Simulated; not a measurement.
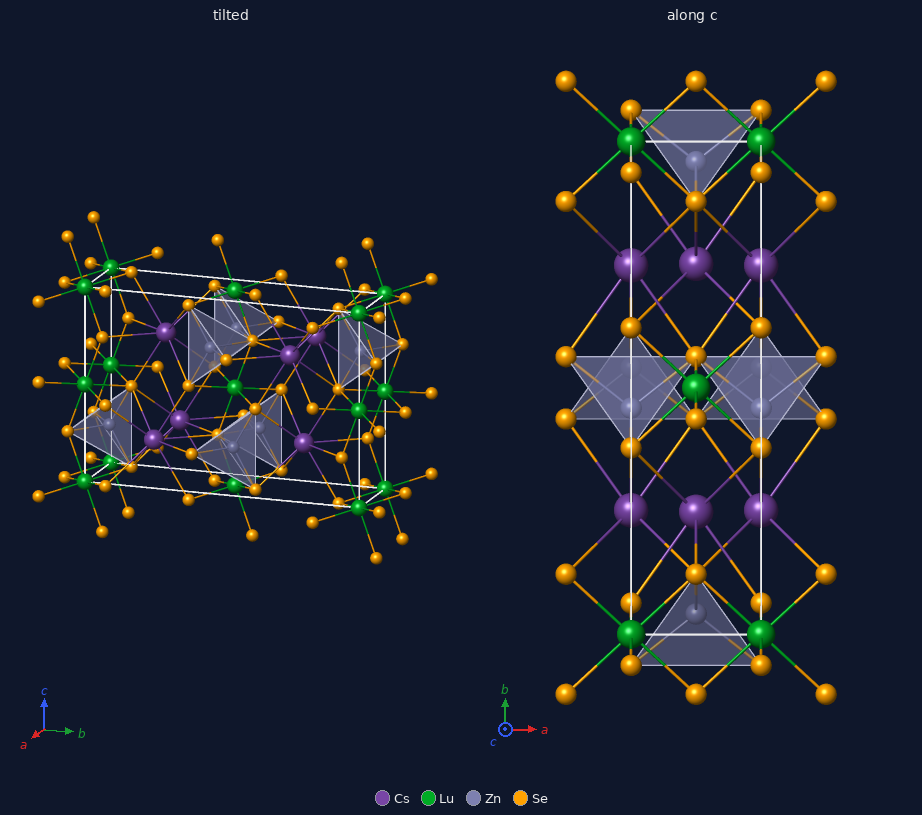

A polyhedral rendering, viewed slightly off an axis and along the c axis. Atoms at the boundary of the conventional unit cell (the box) are drawn once for each face, edge or corner they touch. Some neighbours outside the box are added. Cell: a = 4.18 Å, b = 15.84 Å, c = 10.98 Å, α = 90.00°, β = 90.00°, γ = 90.00°.

Note that this is a generated cell, made by putting these elements into a known structure type (the compound may or may not exist in this form), and that it hasn't been relaxed. A calculation with the program used it as input.

Question: Caption:

Answer: It has the composition CsLuZnSe$_{3}$. Space group Cmcm (No. 63), lattice base-centred orthorhombic. Atoms per cell: 24 (4 Cs, 4 Lu, 4 Zn, 12 Se). The polyhedra are ZnSe4 tetrahedra; they share corners. Each Cs atom is coordinated by eight Se at about 3.6 to 3.8 Å. Each Lu atom is coordinated by six Se in an octahedral arrangement at about 2.9 Å. Zn is coordinated by four Se in a distorted tetrahedral arrangement at about 2.6 to 2.7 Å. Se takes two kinds of site: 8f with three Cs, two Lu and one Zn (about 3.7 to 3.8 Å to Cs, 2.9 Å to Lu, 2.6 Å to Zn); 4c with two Cs, two Lu and two Zn (about 3.6 Å to Cs, 2.9 Å to Lu, 2.7 Å to Zn). With all bonds counted the structure is a three-dimensional framework. Leaving out the bonds to Cs, what remains is LuZnSe3 layers parallel to (010).

Results below were computed with an electronic-structure code, DFT, PAW plane waves, PBEsol; the settings were E_cut = 420 eV, k-points about 0.26 Å⁻¹ apart, Methfessel-Paxton smearing of 0.018 eV, no spin polarisation.

Question: Does it come out as a metal, or with a gap?

Answer: A semiconductor at this level, with a gap of 1.80 eV on the k-mesh.

Question: What are the atomic charges by Bader's partition?

Answer: Cs +0.78 e; Lu +1.83 e; Zn +0.60 e; Se -1.09 to -1.03 e.

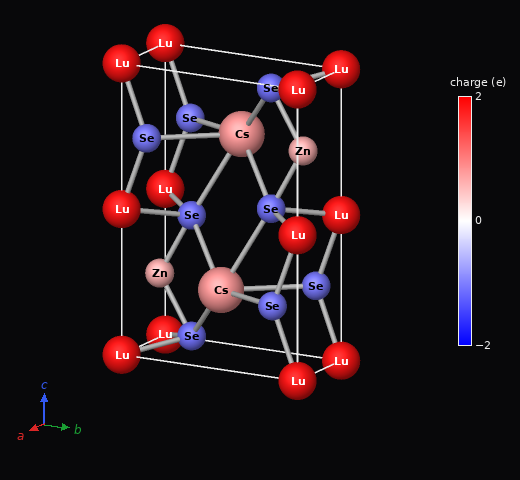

The atoms coloured by those charges. The run's cell of 12 atoms is drawn, so axes and origin can differ from the first picture.

Question: Has the structure come to rest?

Answer: No. The largest force is 1.26 eV/Å, on Se. The pressure is -4.6 GPa, so the cell would contract.

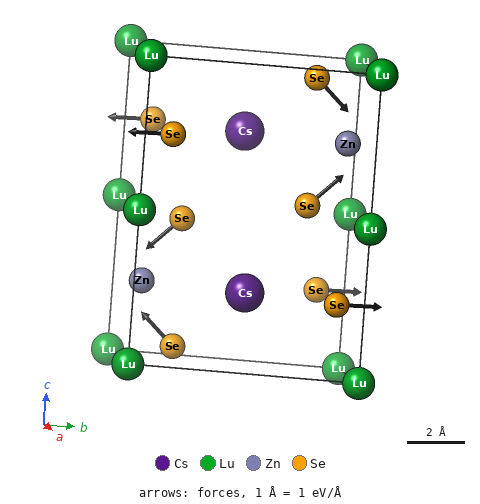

The forces as arrows. The run's cell of 12 atoms is drawn, so axes and origin can differ from the first picture.

Cost: the run behind this (12 atoms in its input) took 2.6 min (wall time) on one thread (processor not recorded). The program was a development build.
